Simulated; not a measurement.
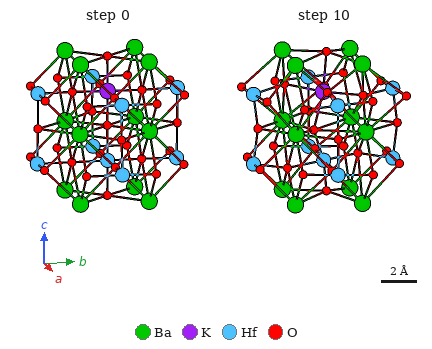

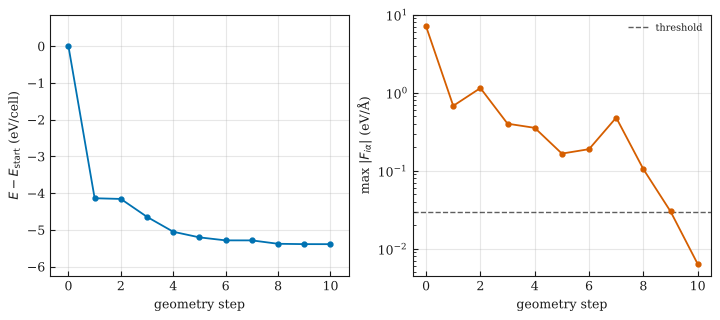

First and last geometry of a relaxation of a defect cell of composition Ba8KHf7O24 (cell charge −3), with the history of the run. Style: ball-and-stick. Shown: the atoms within 5.8 Å of the atom that moves most (axes of the cell of the calculation (origin shifted)), slightly off an axis.

All numbers below come from an electronic-structure code, DFT, PBEsol, PAW, plane waves. Settings: plane-wave cutoff 420 eV; k-point mesh 1 × 1 × 1; mesh shifted by (0.25, 0.25, 0.25); no spin polarisation; atoms relaxed in a fixed cell; force threshold 0.03 eV/Å; at most 80 steps.

### Did the run converge, and what did it change?

It converged. An O atom moves most: 0.65 Å along [1 −3 −1]. By element the largest moves are O 0.65 Å, Ba 0.24 Å, K 0.09 Å, Hf 0.06 Å. The cell stays as it was. Near-neighbour distances that change, for instance: Ba–O 2.982 → 3.525 Å, Ba–O 2.932 → 3.452 Å, Ba–O 2.954 → 3.471 Å, Ba–O 2.957 → 2.467 Å. Bond angles that change, for instance: K–O–Hf 177.9° → 145.3°, K–O–Hf 179.6° → 148.1°, K–O–Hf 177.5° → 148.7°. The energy falls by 5.388 eV per cell of the calculation in 10 geometry steps. The largest force component goes from 7.1 to 0.0064 eV/Å. Cost: 54 s on 7 threads of Arm Neoverse-V2, peak memory 1.4 GiB.

| step | E − E(0), meV/atom | largest force component, eV/Å |
| --- | --- | --- |
| 0 | 0.00 | 7.0836 |
| 1 | -103.46 | 0.6800 |
| 2 | -103.92 | 1.1494 |
| 3 | -116.14 | 0.4015 |
| 4 | -126.26 | 0.3553 |
| 5 | -130.09 | 0.1662 |
| 6 | -132.12 | 0.1894 |
| 7 | -132.13 | 0.4801 |
| 8 | -134.45 | 0.1051 |
| 9 | -134.68 | 0.0302 |
| 10 | -134.70 | 0.0064 |

Limits of the set-up: the periodic images lie only 8.3 Å apart, so the values are limited by the cell's size; the cell is charged, on a uniform background, and energies carry no finite-size correction.
